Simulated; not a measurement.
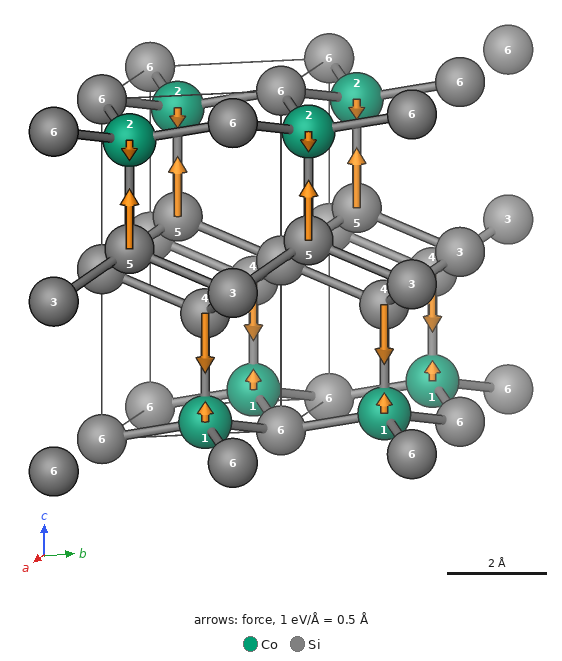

Starting geometry of solid CoSi$_{2}$ (a generated structure, set up in P-3m1) (coarse preliminary run) with the computed forces as orange arrows. The picture is a ball-and-stick view of the cell of the calculation, repeated 2 × 2 × 1 with one cell outlined, seen slightly off an axis.

The calculation used an electronic-structure code, DFT PBE, scalar-relativistic, plane waves, PAW. Set-up: plane-wave cutoff 420 eV; k-point mesh 6 × 6 × 4; occupations gaussian; smearing width 0.1 eV; collinear spin; cell and atoms relaxed; force threshold 0.04 eV/Å; at most 70 steps.

> Is this structure relaxed? If not, where do the atoms go?

It isn't relaxed: the largest force vector, on Si atoms, is 2.52 eV/Å. The final displacements follow the starting forces only in part (cosine between the two patterns 0.56). After 6 accepted moves (8 points after the start) the energy has fallen by 231 meV per atom. The largest force component goes from 2.5 to 0.023 eV/Å. Pressure: 19.05 GPa at the start and 0.25 GPa at the end. The line search rejected the trial step at point 4 of the run, counted from 0. At 1 point the geometry stayed and the basis and grid were re-selected for the new cell (energy shift of 1.9 meV per atom at most each time). The largest moves relative to the cell, 0.36 Å, are those of Si4 and Si5. Si4 goes along −c. By element the largest moves are Si 0.36 Å, Co 0.27 Å. Cell: a = b 3.745 → 3.951 Å (+5.5 %), c 6.981 → 7.060 Å (+1.1 %). Volume +12.6 %. Near-neighbour distances that change, for instance: Si4–Si5 2.690 → 3.264 Å, Si3–Si4 2.305 → 2.562 Å, Co1–Si6 2.209 → 2.290 Å, Co1–Si4 2.236 → 2.170 Å. Among the angles between lasting bonds that change: Si4–Si3–Si4 108.6° → 100.9°, Si4–Si3–Si5 71.4° → 79.1°, Co1–Si4–Si3 110.3° → 117.1°. The space group stays P-3m1 (No. 164). The program noted that the starting moments weren't kept. The run may lie on a higher electronic state than the lowest, so the end point isn't shown to be the ground-state structure. Cost: 88 s on 1 thread of AMD EPYC 9R45 96-Core Processor (Zen 5), with other jobs on the host, peak memory 0.46 GiB.
